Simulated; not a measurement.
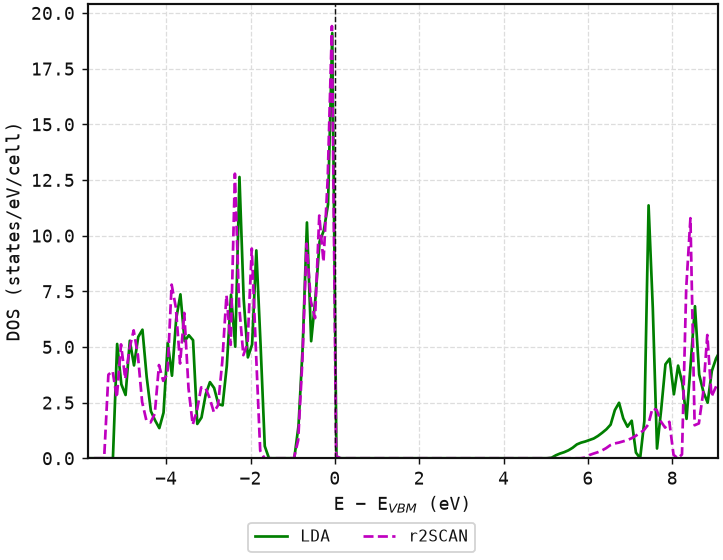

Total densities of states of P2O5, space group C2, 7 atoms in the cell, by two methods on the same cell. Each is counted from its own valence-band top.

### How do the methods compare?

LDA gives a gap of 5.08 eV and r2SCAN gives a gap of 5.86 eV.

Settings. LDA: DFT LDA, scalar-relativistic, plane waves, PAW, no spin polarisation, 6×6×4 k mesh, 420 eV cutoff. r2SCAN: DFT r2SCAN, scalar-relativistic, plane waves, PAW, no spin polarisation, 6×6×4 k mesh, 500 eV cutoff, Gaussian smearing of 0.02 eV.

The structure is an invented one, so it need not be a known or stable phase. The atoms aren't at rest in this cell (largest force 0.8 eV/Å), so the relaxed material can differ.

Timing: of two timed runs behind this (inputs of 7 atoms), the shorter took 2.8 min of wall time and the longer 4.5 min, on one thread of Arm Neoverse V1. The hosts were shared, and the program was a development build.
